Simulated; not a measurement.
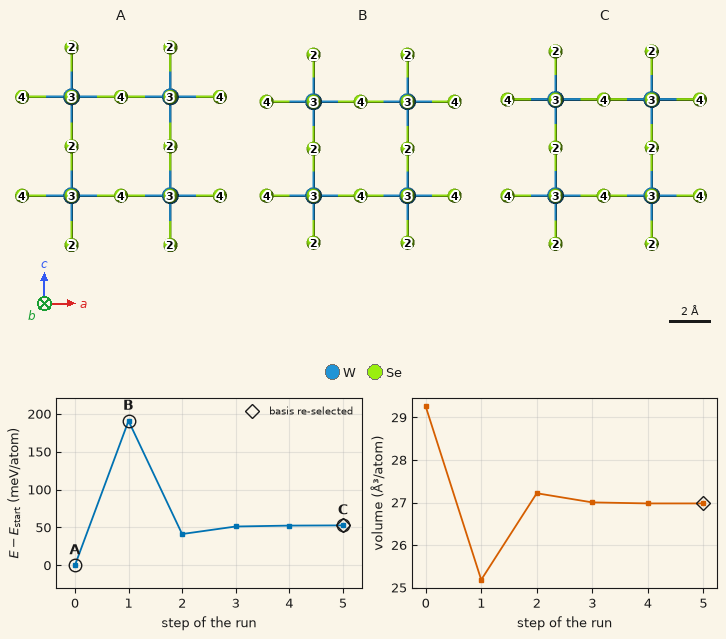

Frames of a relaxation of solid WSe₃ (a generated structure, set up in Pm-3m), marked on the history of the run. Style: ball-and-stick. Shown: the cell of the calculation, along the b axis.

Case: relaxed at 8 GPa.

The calculation used an electronic-structure code, DFT PBEsol, scalar-relativistic, plane waves, PAW.

Input file:
```yaml
crystal:
  lattice:
    - [4.8914385674, 0.0, 0.0]
    - [0.0, 4.8914385674, 0.0]
    - [0.0, 0.0, 4.8914385674]
  atoms:
    - { symbol: W, position: [0.0, 0.0, 0.0] }
    - { symbol: Se, position: [0.0, 0.0, 0.5] }
    - { symbol: Se, position: [0.0, 0.5, 0.0] }
    - { symbol: Se, position: [0.5, 0.0, 0.0] }
basis:
  ecutwfc: 420
kpoints:
  mp_grid: { grid: [10, 10, 10] }
hamiltonian:
  xc: pbesol
scf:
  occupations: { method: fermi_dirac, width: 0.15 }
output:
  forces: true
  stress: true
  eigenvalues: true
relax:
  adjacent_minimum: "off"
  f_tol: 0.001
  max_steps: 60
  cell: { stress_tol: 0.02, p_target: 8.0 }
```

Run as
```bash
dft run input.yaml --threads 2 --pin off --max-ram 6144MiB --backend cpu --events-out ev --progress --plain --runs-dir out
```

Q: What happens along the run?

A: The energy rises by 52.8 meV per atom in 4 accepted moves (5 points after the start). With the target pressure of 8 GPa, the enthalpy E + pV changes by −61.0 meV per atom. All forces vanish by symmetry, so only the cell relaxes. Pressure: 0.00 GPa at the start and 8.00 GPa at the end. The SCF was repeated once at an unchanged geometry on a basis and grid sized afresh for the cell, which shifted the energy by 0.3 meV per atom at most. The atoms keep their places relative to the cell (all moves are under 0.005 Å). Cell: a = b = c 4.891 → 4.761 Å (−2.7 %). Volume −7.8 %. Some distances before and after: W1–Se2 2.446 → 2.380 Å. The space group stays Pm-3m (No. 221). Energy changes below include the shifts from bases selected anew. From step 0 to 1: volume −13.9 %, energy +191 meV per atom. From step 1 to 5: volume +7.1 %, energy −138 meV per atom.

```
step  E − E(0), meV/atom  pressure, GPa  volume, Å³/atom                      note
   0                0.00           0.00           29.258                          
   1              190.81          17.27           25.185                          
   2               41.36           6.99           27.218                          
   3               51.31           7.89           27.003                          
   4               52.51           8.00           26.979                          
   5               52.78           8.00           26.979  same geometry, new basis
```

The PBEsol cell relaxation behind this (4 atoms in its input) took 41 s (wall time) on 2 threads of Arm Neoverse V1, with a peak memory of 0.51 GiB. The host was shared, so the time is rough. The program was a development build.
